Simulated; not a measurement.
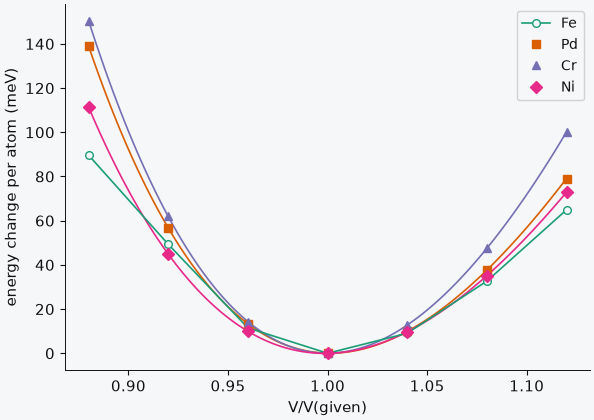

The figure shows the energy change per atom against V/V(given), with one curve for each element, for Cr, Fe, Ni and Pd (all in space group P6_3/mmc (No. 194)).

Method: plane-wave DFT, scalar-relativistic PAW made under PBE with cores redone for the functional, no dispersion; the given relaxed cell is scaled uniformly, energy at zero smearing counts from the unscaled cell, pressure at the given Fermi-Dirac smearing is positive in compression. Level: RPBE, spin-polarised.

- wave cutoff: 420 eV
- smearing width: 0.05 eV

Settings that differ: Fe: k mesh 16×16×8; Pd: k mesh 15×15×8; Cr: k mesh 16×16×8; Ni: k mesh 16×16×9; V(given) differs: Fe 12.42 Å³/atom, Pd 15.86 Å³/atom, Cr 12.18 Å³/atom, Ni 11.26 Å³/atom.

For Fe: where does the curve of the energy change per atom have its lowest point?

The lowest computed point is at V/V(given) 1.00 (0.00 meV).

For Pd: where does the curve of the energy change per atom have its lowest point?

The lowest computed point is at V/V(given) 1.00 (0 meV), in a single well.

For Cr: where does the curve of the energy change per atom have its lowest point?

The lowest computed point is at V/V(given) 1.00 (0 meV).

Keep in mind: search for a lower magnetic state is off.

Timing: 28 timed runs behind this (RPBE equation of state; inputs of 2 atoms) took 5 to 21 s of wall time each (median 8.2 s), on 2 threads of AMD EPYC 7R43 (Zen 3) or Intel Xeon Platinum 8259CL (Skylake/Cascade Lake), where recorded. Some hosts were shared with other jobs. The program was a development build.
